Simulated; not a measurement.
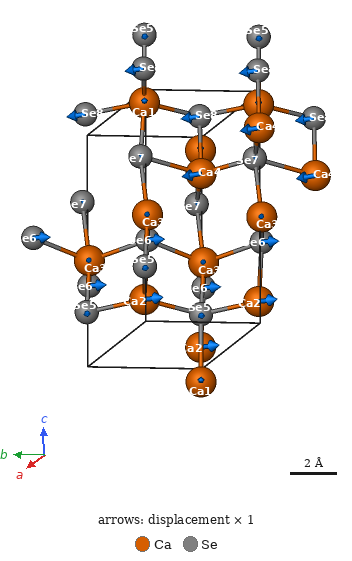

A relaxation of crystalline CaSe (built on the 4H polytype type). The starting structure is drawn; blue arrows show the displacements (the part carried along by the change of the cell is left out), at their true length.

A ball-and-stick model of the cell of the calculation, reduced to other axes, seen from a free direction. Lengths and directions refer to the drawn axes.

Case: shaken.

All numbers below come from an electronic-structure code, DFT, PBEsol, plane waves, PAW.

Input
```yaml
crystal:
  lattice:
    - [4.9885436452, 0.0584575082, -0.0079331015]
    - [-2.4436461355, 4.2593948367, 0.0085897298]
    - [-0.0187992219, 0.0126504781, 11.501069413]
  atoms:
    - { symbol: Ca, position: [-0.0039217717, 0.0103073259, -0.0543059089] }
    - { symbol: Ca, position: [0.3412157942, 0.6931178633, 0.2331961152] }
    - { symbol: Ca, position: [0.0086134771, -0.0143424916, 0.4560787696] }
    - { symbol: Ca, position: [0.6683957979, 0.3584459435, 0.7141022292] }
    - { symbol: Se, position: [-0.0293702091, -0.0419783024, 0.2277519282] }
    - { symbol: Se, position: [0.3402940458, 0.6370571134, 0.4796529836] }
    - { symbol: Se, position: [-0.0268169156, 0.0346293046, 0.7182032451] }
    - { symbol: Se, position: [0.6745025537, 0.39435959, 0.9685562051] }
kpoints:
  mp_grid: { grid: [6, 6, 2] }
hamiltonian:
  xc: pbesol
scf:
  occupations: { method: fermi_dirac, width: 0.05 }
relax:
  f_tol: 0.01
  cell: {}
  max_steps: 120
```

Command:
```bash
dft run input.yaml --threads 4 --pin off --max-ram 4608MiB --backend cpu --events-out ev --progress --plain --runs-dir out
```

> Describe the change and its energy.

The atom that moves furthest relative to the cell is Ca2 (1.02 Å roughly along [−1 −1 0]). Largest moves by element: Ca 1.02 Å, Se 0.88 Å. Cell: a 4.911 → 4.150 Å (−15.5 %), b 4.989 → 4.150 Å (−16.8 %), c 11.501 → 11.737 Å (+2.0 %), α 89.8° → 90.0°, β 89.8° → 90.0°, γ 60.8° → 90.0°. Volume −17.8 %. Near-neighbour distances that change, for instance: Ca4–Se7 5.855 → 2.934 Å, Ca2–Se5 5.826 → 2.934 Å, Ca3–Se6 5.642 → 2.934 Å, Ca1–Se8 5.536 → 2.934 Å. New bonds form, among them: Ca1–Se8 (5.54 → 2.93 Å), Ca2–Se5 (5.83 → 2.93 Å), Ca2–Se8 (4.08 → 2.93 Å), Ca3–Se6 (5.64 → 2.93 Å). Bond angles that change, for instance: Ca4–Se7–Ca4 115.3° → 180.0°, Se7–Ca4–Se7 115.3° → 180.0°, Se5–Ca2–Se5 116.0° → 180.0°. The space group (tolerance 0.01 Å) goes from P1 (No. 1) to Fm-3m (No. 225). The energy falls by 2.789 eV per cell of the calculation in 13 accepted moves (16 points after the start). The largest force component goes from 1.3 to 0.00022 eV/Å. Pressure: 0.73 GPa at the start and 0.00 GPa at the end. The line search rejected the trial step at point 12 of the run, counted from 0. The SCF was repeated twice at an unchanged geometry on a basis and grid sized afresh for the cell, which shifted the energy by 5.7 meV per cell of the calculation at most.

Time and hardware: the PBEsol relaxation behind this (8 atoms in its input) needed 4.4 min of wall time on 4 threads of Arm Neoverse V1, with a peak memory of 0.86 GiB. The host was shared, so the time is rough. The program was a development build.
